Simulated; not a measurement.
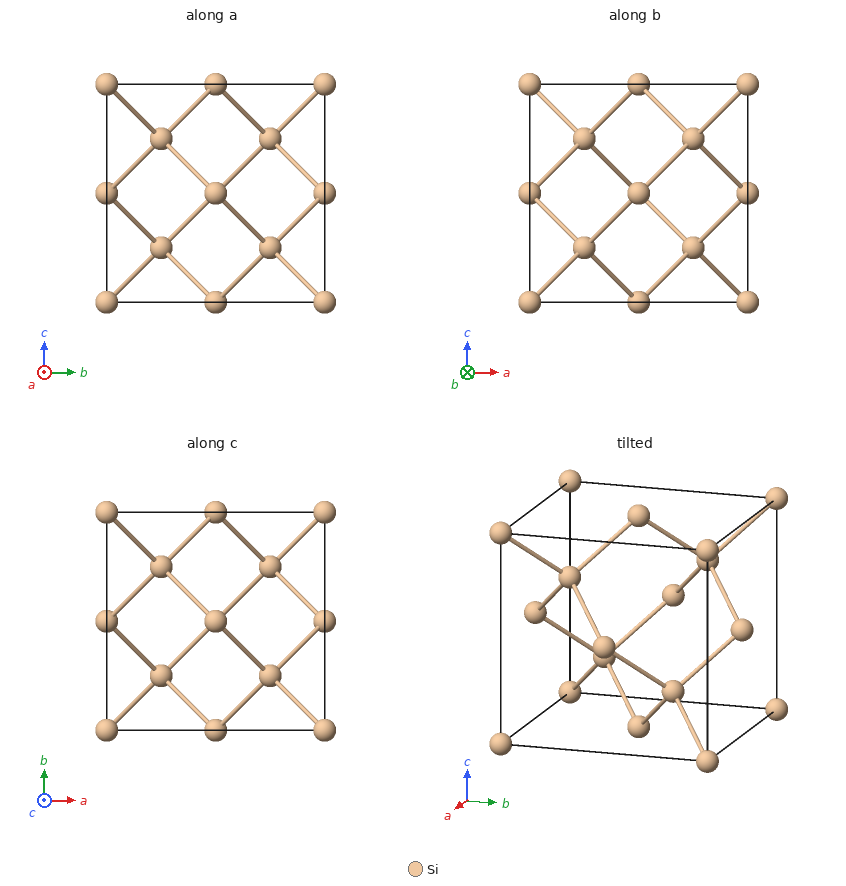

A ball-and-stick rendering, viewed along the a axis, along the b axis, along the c axis and slightly off an axis. The frame is the conventional unit cell; atoms at its boundary are shown with their periodic copies.

Lattice parameters: a = 5.4702 Å, b = 5.4702 Å, c = 5.4702 Å, α = 90.000°, β = 90.000°, γ = 90.000°.

**Put the structure into a CIF in P1 with every atom of the cell.**

```cif
data_structure
_symmetry_space_group_name_H-M 'P 1'
_symmetry_Int_Tables_number 1
_cell_length_a 5.4702
_cell_length_b 5.4702
_cell_length_c 5.4702
_cell_angle_alpha 90.000
_cell_angle_beta 90.000
_cell_angle_gamma 90.000
_cell_volume 163.69
loop_
_atom_site_label
_atom_site_type_symbol
_atom_site_fract_x
_atom_site_fract_y
_atom_site_fract_z
_atom_site_occupancy
Si1 Si 0.2500 0.2500 0.2500 1
Si2 Si 0.5000 0.0000 0.5000 1
Si3 Si 0.2500 0.7500 0.7500 1
Si4 Si 0.5000 0.5000 0.0000 1
Si5 Si 0.7500 0.2500 0.7500 1
Si6 Si 0.0000 0.0000 0.0000 1
Si7 Si 0.7500 0.7500 0.2500 1
Si8 Si 0.0000 0.5000 0.5000 1
```

It goes back to a structure type filled with this element by a generator (whether the element takes this form wasn't checked). The geometry was optimised with the program, DFT PBE, scalar-relativistic, plane waves, PAW.

Timing: the PBE cell relaxation behind this (2 atoms in its input) took 2.3 s of wall time on one thread of Intel Xeon at 2.7 GHz, with a peak memory of 0.31 GiB. The command was `dft run input.yaml --threads 1 --pin off --max-ram 2560MiB --backend cpu --events-out ev --progress --plain --runs-dir out`. The host was shared, so the time is rough. The program was a development build.
